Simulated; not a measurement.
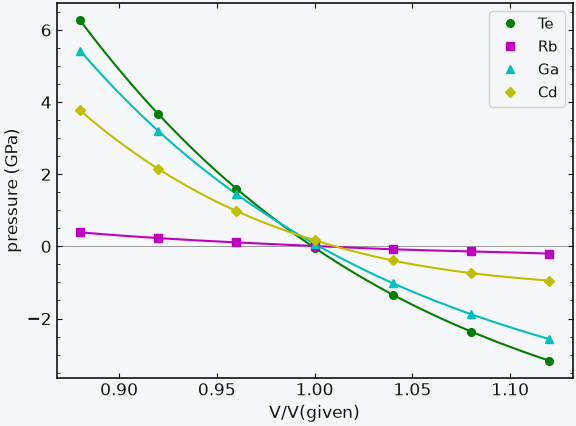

Figure. Pressure against V/V(given), with one curve for each element, for Cd, Ga, Rb and Te (all in space group P6_3/mmc (No. 194)).

Settings that differ: Te: k mesh 9×9×5; Rb: k mesh 8×8×3; Ga: k mesh 13×13×4; Cd: k mesh 12×12×4; V(given) differs: Te 36.07 Å³/atom, Rb 95.64 Å³/atom, Ga 21.66 Å³/atom, Cd 26.46 Å³/atom.

The fitted equilibrium volumes, smallest first, are Ga 21.66, Cd 26.75, Te 35.99, Rb 95.58 Å³/atom. The fitted bulk moduli, smallest first, are Rb 2.3, Cd 14.9, Ga 30.7, Te 36.9 GPa. For Te, the pressure falls from 6.27 GPa at V/V(given) 0.88 to −3.17 GPa at 1.12, and changes sign near 1.00. For Rb, the pressure falls from 0.39 GPa at V/V(given) 0.88 to −0.20 GPa at 1.12, and changes sign near 1.00. For Ga, the pressure falls from 5.43 GPa at V/V(given) 0.88 to −2.57 GPa at 1.12, and changes sign near 1.00.

Method: plane-wave DFT, scalar-relativistic PAW made under PBE with cores redone for the functional, no dispersion; the given relaxed cell is scaled uniformly, energy at zero smearing counts from the unscaled cell, pressure at the given Fermi-Dirac smearing is positive in compression. Level: BLYP, no spin polarisation.

- wave cutoff: 420 eV
- smearing width: 0.1 eV

Time and hardware: 28 timed runs behind this (BLYP equation of state; inputs of 4 atoms) took 3.7 to 11 s of wall time each (median 5.6 s), on 2 threads of Arm Neoverse V2 (where recorded). Some hosts were shared, so the times are rough. The program was a development build.
